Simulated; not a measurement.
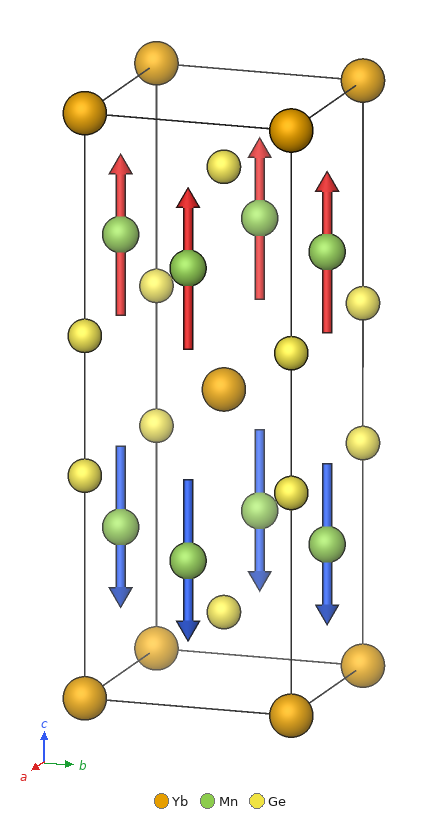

View slightly off an axis, drawn as a spheres-only model. The lines enclose the cell (the run's own, in a reduced setting); boundary atoms appear with their images. Arrows are the site magnetic moments above 0.25 μB; longer means larger, and red and blue are up and down (without spin-orbit coupling the axis itself is arbitrary).

This is the state reached for YbMn₂Ge₂. The calculation: DFT PBE, scalar-relativistic, plane waves, PAW, with plane-wave cutoff 420 eV, k-points about 0.17 Å⁻¹ apart, Gaussian smearing of 0.05 eV, collinear spins.

> Read the magnetic state from the picture.

Antiferromagnetic (within this cell). Site moments: 2 Mn +2.1 μB and 2 Mn −2.1 μB. The net spin moment of the whole cell is 0.0 μB.

It goes back to a structure type known for this compound. It was relaxed at fixed volume with DFT PBE, scalar-relativistic, plane waves, PAW.

Timing: the PBE fixed-volume relaxation behind this (10 atoms in its input) took 3.8 min (wall time) on 4 threads of Arm Neoverse V2, with a peak memory of 1.9 GiB. The host was shared, and the program was a development build.
